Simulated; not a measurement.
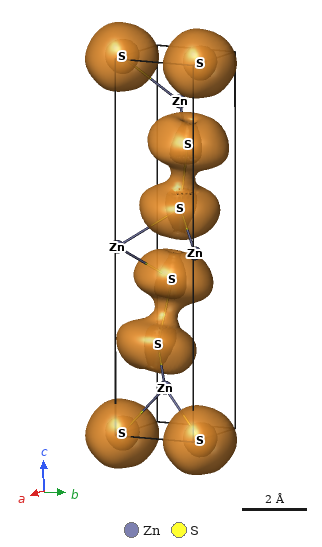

*Zn₃S₅. Isosurface of the electron localisation function at 0.7 (orange), seen slightly off an axis. Only the valence region is drawn (cores and ρ < 0.01 e/Å³ removed). Sticks mark near contacts.*

Space group P1; a generated structure, not necessarily the stable one; changed on purpose from its base cell (the structure that the rattled cell fell into).

The calculation used DFT PBE, scalar-relativistic, plane waves, PAW.

Core electrons are frozen (PAW), and the valence fields are smoothed inside the atomic spheres.

```
Zn S
1.0
     3.82587   -0.00059    0.00040
     1.91270    3.32698   -0.00231
     0.01638    0.53161   11.97213
Zn S
3 5
Direct
  0.32877 0.46588 0.87090
  0.79838 0.52784 0.12903
  0.96662 0.00460 0.49999
  0.83191 0.99708 0.00004
  0.43499 0.24239 0.22558
  0.30524 0.35555 0.39697
  0.67780 0.75557 0.77469
  0.65629 0.65108 0.60281
```

Identify the bonds, lone pairs and shells in this picture.

The ELF exceeds this value in two regions between bonded S–S atoms (shared pairs) and one region wrapped around S (its valence shell), counted in one cell of 8 atoms. Any copies at cell faces, edges or corners count once.

Values along some short contacts:
S–S (2.12 Å): the ELF peaks at about 0.80 between the atoms (a shared electron pair). Zn–S (2.38 Å): the ELF peaks at about 0.90 in the valence shell of S, 0.8 Å from its nucleus, and is about 0.55 at the midpoint.

Does the calculation give a band gap?

It is gapped, with a Kohn–Sham gap of 0.65 eV on the k-point mesh, an upper bound to the gap of this method.

The PBE cell relaxation behind this (8 atoms in its input) took 2.5 min (wall time) on 4 threads of Intel Xeon at 2.5 GHz (Skylake/Cascade Lake), with a peak memory of 0.93 GiB. Launch command: `dft run input.yaml --threads 4 --pin off --max-ram 10240MiB --backend cpu --events-out ev --progress --plain --runs-dir out`. The host was shared with other jobs. The program was a development build.
